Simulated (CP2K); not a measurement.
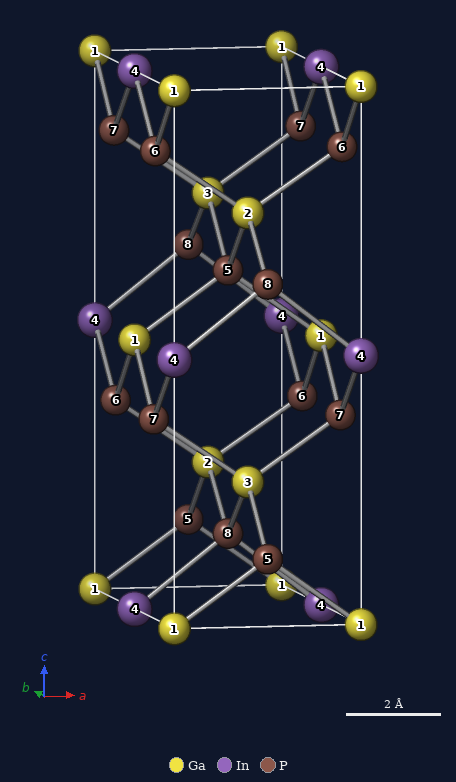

**Figure 1.** The structure as given in the input (ball-and-stick view of the cell 2 times as large as that of the calculation, set on its symmetry axes, seen slightly off an axis; atoms are numbered from 1 in the order of the input). An atom can appear more than once, as a periodic image. Near neighbours in the periodic cell (some may lie outside the picture): Ga has 4 P at 2.43 to 2.51 Å; In has 4 P at 2.58 to 2.60 Å; P has 4 Ga at 2.51 Å; P has 3 Ga at 2.47 Å and 1 In at 2.60 Å; P has 2 Ga at 2.43 Å and 2 In at 2.58 Å.

Run report: InGa₃P₄, single-point calculation

InGa₃P₄ (Amm2, 8 atoms in the cell), computed with DFT, PBE, Gaussian and plane waves, basis SZV-MOLOPT-SR-GTH, GTH potentials (CP2K 2026.2).

The structure was built on a prototype by a generator; it need not be a known phase. The geometry comes from this level: r2SCAN (a point of a series of volumes). It belongs to a series of runs on one base structure; here: volume +12%.

### The program's output
```
55t01c

 CP2K| version string:                                       CP2K version 2026.2
 CP2K|            -lib tblite libvori libbqb
 CP2K| Input file name                                                   run.inp

 GLOBAL| Force Environment number                                              1
 GLOBAL| Cholesky decomposition library                                ScaLAPACK
 GLOBAL| Direct generalized diagonalization requested                          F
 GLOBAL| Matrix multiplication library                                 ScaLAPACK

 GENERATE|  Preliminary Number of Bonds generated:                             0
 GENERATE|  Achieved consistency in connectivity generation.

 *******************************************************************************
 *******************************************************************************
 **                                                                           **
 **     #####                         ##              ##                      **
 **    ##   ##            ##          ##              ##                      **
 **   ##     ##                       ##            ######                    **
 **   ##     ##  ##   ##  ##   #####  ##  ##   ####   ##    #####    #####    **
 **   ##     ##  ##   ##  ##  ##      ## ##   ##      ##   ##   ##  ##   ##   **
 **   ##  ## ##  ##   ##  ##  ##      ####     ###    ##   ######   ######    **
 **    ##  ###   ##   ##  ##  ##      ## ##      ##   ##   ##       ##        **
 **     #######   #####   ##   #####  ##  ##  ####    ##    #####   ##        **
 **           ##                                                    ##        **
 **                                                                           **
 **                                                ... make the atoms dance   **
 **                                                                           **
 **                      J. Chem. Phys. 152, 194103 (2020)                    **
 **                                                                           **
 *******************************************************************************

 TOTAL NUMBERS AND MAXIMUM NUMBERS

  Total number of            - Atomic kinds:                                   3
                             - Atoms:                                          8
                             - Shell sets:                                     8
                             - Shells:                                        20
                             - Primitive Cartesian functions:                 40
                             - Cartesian basis functions:                     56
                             - Spherical basis functions:                     52

  Maximum angular momentum of- Orbital basis functions:                        2
                             - Local part of the GTH pseudopotential:          0
                             - Non-local part of the GTH pseudopotential:      4

 SCF PARAMETERS         Density guess:                                    ATOMIC
                        --------------------------------------------------------
                        max_scf:                                              80
                        max_scf_history:                                       0
                        max_diis:                                              4
                        --------------------------------------------------------
                        eps_scf:                                        1.00E-06
                        eps_scf_history:                                0.00E+00
                        eps_diis:                                       1.00E-01
                        eps_eigval:                                     1.00E-05
                        --------------------------------------------------------
                        level_shift [a.u.]:                             0.000000
                        added MOs                                        14    0
                        --------------------------------------------------------
                        Mixing method:                            BROYDEN_MIXING
                                                charge density mixing in g-space
                        --------------------------------------------------------
                        Smear method:                                FERMI_DIRAC
                        Electronic temperature [K]:                        232.0
                        Electronic temperature [a.u.]:                  7.35E-04
                        Accuracy threshold:                             1.00E-10
                        --------------------------------------------------------
                        No outer SCF

 Extrapolation method: initial_guess

 Number of electrons:                                                         72
 Number of occupied orbitals:                                                 36
 Number of molecular orbitals:                                                50

 Number of orbital functions:                                                 52
 Number of independent orbital functions:                                     52

 SCF WAVEFUNCTION OPTIMIZATION

  ------------------------------------------------------------------------------
     1 NoMix/Diag. 0.30E+00    0.5     1.11792049      -306.1551526616 -3.06E+02
     2 Broy./Diag. 0.30E+00    0.7     0.06214451      -306.9584795754 -8.03E-01
     3 Broy./Diag. 0.30E+00    0.7     0.06378654      -306.7258260982  2.33E-01
     4 Broy./Diag. 0.30E+00    0.7     0.00957165      -306.5001981792  2.26E-01
     5 Broy./Diag. 0.30E+00    0.7     0.00097464      -306.4278025464  7.24E-02
     6 Broy./Diag. 0.30E+00    0.7     0.00154653      -306.4131617999  1.46E-02
     7 Broy./Diag. 0.30E+00    0.7     0.00040689      -306.4100435512  3.12E-03
     8 Broy./Diag. 0.30E+00    0.7     0.00008477      -306.4089171647  1.13E-03
     9 Broy./Diag. 0.30E+00    0.7     0.00008331      -306.4084121862  5.05E-04
    10 Broy./Diag. 0.30E+00    0.7     0.00000317      -306.4083824558  2.97E-05
    11 Broy./Diag. 0.30E+00    0.7     0.00000490      -306.4084541806 -7.17E-05
    12 Broy./Diag. 0.30E+00    0.7     0.00000250      -306.4084522776  1.90E-06
    13 Broy./Diag. 0.30E+00    0.7     0.00000036      -306.4084453084  6.97E-06

  *** SCF run converged in    13 steps ***

  Electronic density on regular grids:        -71.9999997159        0.0000002841
  Core density on regular grids:               71.9999999928       -0.0000000072
  Total charge density on r-space grids:        0.0000002769
  Total charge density g-space grids:           0.0000002769

  Overlap energy of the core charge distribution:               0.00000000017357
  Self energy of the core charge distribution:               -447.43617465805534
  Core Hamiltonian energy:                                    130.50118392330165
  Hartree energy:                                              55.29628501201986
  Exchange-correlation energy:                                -44.76973958556600
  Electronic entropic energy:                                  -0.00000000028366
  Fermi energy:                                                 0.16044569843518

  Total energy:                                              -306.40844530840991
  Total energy (extrapolated to T->0):                       -306.40844530826809

 ENERGY| Total FORCE_EVAL ( QS ) energy [hartree]           -306.408433584780028

 FORCES| Atomic forces [hartree/bohr]
 FORCES|   Atom     x               y               z               |f|
 FORCES|      1  1.26586981E-13 -1.18120284E-03 -8.34333488E-04   1.44615093E-03
 FORCES|      2  3.11005916E-14 -3.62905111E-04  7.92402238E-04   8.71551162E-04
 FORCES|      3  3.09732527E-14  6.25374331E-04 -6.07117012E-04   8.71598600E-04
 FORCES|      4 -4.94609506E-14  7.34521492E-04  5.19207838E-04   8.99499084E-04
 FORCES|      5  1.64836879E-15 -1.11181869E-05 -7.91172845E-06   1.36458611E-05
 FORCES|      6 -1.09361995E-14  8.00312188E-04 -3.23739456E-04   8.63311551E-04
 FORCES|      7 -1.09505724E-14 -3.75376542E-05  8.62556728E-04   8.63373143E-04
 FORCES|      8 -1.12640770E-14 -1.41172847E-03 -9.97453844E-04   1.72855184E-03
 FORCES| Sum     1.07697395E-13 -8.44284254E-04 -5.96388726E-04
 FORCES| Total atomic force                                       1.03368052E-03

 STRESS| Analytical stress tensor [bar]
 STRESS|                        x                   y                   z
 STRESS|      x       -2.42049397291E+04  -2.36357204082E-08  -1.68391999207E-08
 STRESS|      y       -2.36357204082E-08  -2.37514944219E+04  -2.25097618350E+02
 STRESS|      z       -1.68391999207E-08  -2.25097618350E+02  -2.35907940166E+04
 STRESS| 1/3 Trace                                            -2.38490760559E+04
 STRESS| Determinant                                          -1.35612033961E+13

 STRESS| Eigenvectors and eigenvalues of the analytical stress tensor [bar]
 STRESS|                        1                   2                   3
 STRESS| Eigenvalues  -2.42049397291E+04  -2.39101527816E+04  -2.34321356570E+04
 STRESS|      x           1.000000000000     -0.000000000069     -0.000000000008
 STRESS|      y           0.000000000052      0.817368115575     -0.576115755418
 STRESS|      z           0.000000000047      0.576115755418      0.817368115575
```

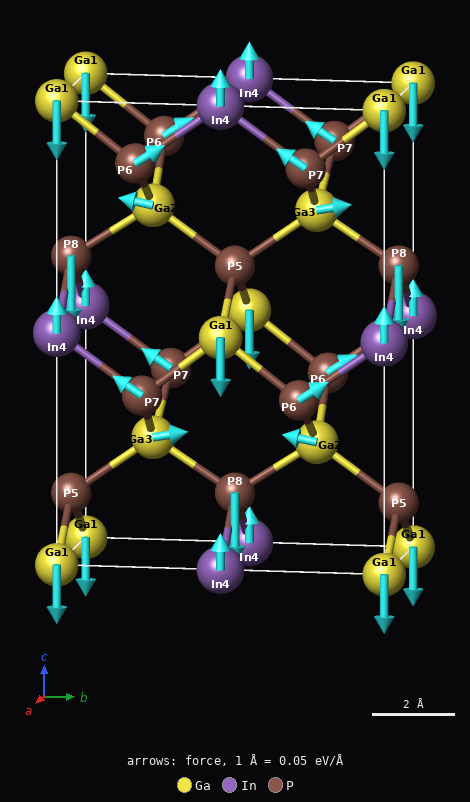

**Figure 2.** Forces on the atoms as teal arrows (ball-and-stick view of the cell 2 times as large as that of the calculation, set on its symmetry axes, seen slightly off an axis; atoms are numbered from 1 in the order of the input). The largest act on P8 (0.09 eV/Å); Ga1 (0.07 eV/Å); In4 (0.05 eV/Å); Ga2, Ga3 (0.04 eV/Å), among others. The geometry is not a stationary point of this energy.

The run was set up as follows.

### Input
```
&GLOBAL
 PROJECT run
 RUN_TYPE ENERGY_FORCE
 PRINT_LEVEL LOW
&END GLOBAL
&FORCE_EVAL
 METHOD QS
 STRESS_TENSOR ANALYTICAL
 &DFT
  BASIS_SET_FILE_NAME BASIS_MOLOPT
  POTENTIAL_FILE_NAME GTH_POTENTIALS
  &QS
   EXTRAPOLATION USE_GUESS
  &END QS
  &MGRID
   CUTOFF 500
   REL_CUTOFF 50
  &END MGRID
  &XC
   &XC_FUNCTIONAL PBE
   &END XC_FUNCTIONAL
  &END XC
  &KPOINTS
   SCHEME MONKHORST-PACK 5 5 5
   SYMMETRY F
   FULL_GRID F
  &END KPOINTS
  &SCF
   ADDED_MOS 14
   EPS_SCF 1e-6
   MAX_SCF 80
   &DIAGONALIZATION
   &END DIAGONALIZATION
   &MIXING
    METHOD BROYDEN_MIXING
    ALPHA 0.3
   &END MIXING
   &SMEAR
    METHOD FERMI_DIRAC
    ELECTRONIC_TEMPERATURE [K] 232
   &END SMEAR
   &PRINT
    &ITERATION_INFO
    &END ITERATION_INFO
   &END PRINT
  &END SCF
 &END DFT
 &SUBSYS
  &CELL
   A 4.08399718 0.00000000 0.00000000
   B -0.00000000 7.08978682 0.00000000
   C -0.00000000 2.36970574 6.68203351
  &END CELL
  &COORD
   SCALED
   Ga -0.00000000 -0.00033882 -0.00033882
   Ga 0.50000000 -0.00009111 0.50032057
   Ga 0.50000000 0.50032057 -0.00009111
   In -0.00000000 0.49933717 0.49933717
   P 0.50000000 0.12507099 0.12507099
   P -0.00000000 0.10966140 0.63004757
   P -0.00000000 0.63004757 0.10966140
   P 0.50000000 0.63599223 0.63599223
  &END COORD
  &KIND Ga
   BASIS_SET SZV-MOLOPT-SR-GTH
   POTENTIAL GTH-PBE
  &END KIND
  &KIND In
   BASIS_SET SZV-MOLOPT-SR-GTH
   POTENTIAL GTH-PBE
  &END KIND
  &KIND P
   BASIS_SET SZV-MOLOPT-SR-GTH
   POTENTIAL GTH-PBE
  &END KIND
 &END SUBSYS
 &PRINT
  &STRESS_TENSOR
  &END STRESS_TENSOR
  &FORCES
  &END FORCES
 &END PRINT
&END FORCE_EVAL
```

Run as:
```bash
cp2k.psmp -i run.inp
```

### Summary

- outcome: converged
- space group (tolerance 0.01 Å): Amm2 (38)
- free energy: −8337.7982 eV
- pressure: −2.38 GPa
- largest force (length of the vector): 0.089 eV/Å
- hardware: 2 threads of Arm Neoverse V2, 24 GiB of memory available, shared host
- wall time: 11 s (CPU time 19 s)
- peak memory: 0.46 GiB
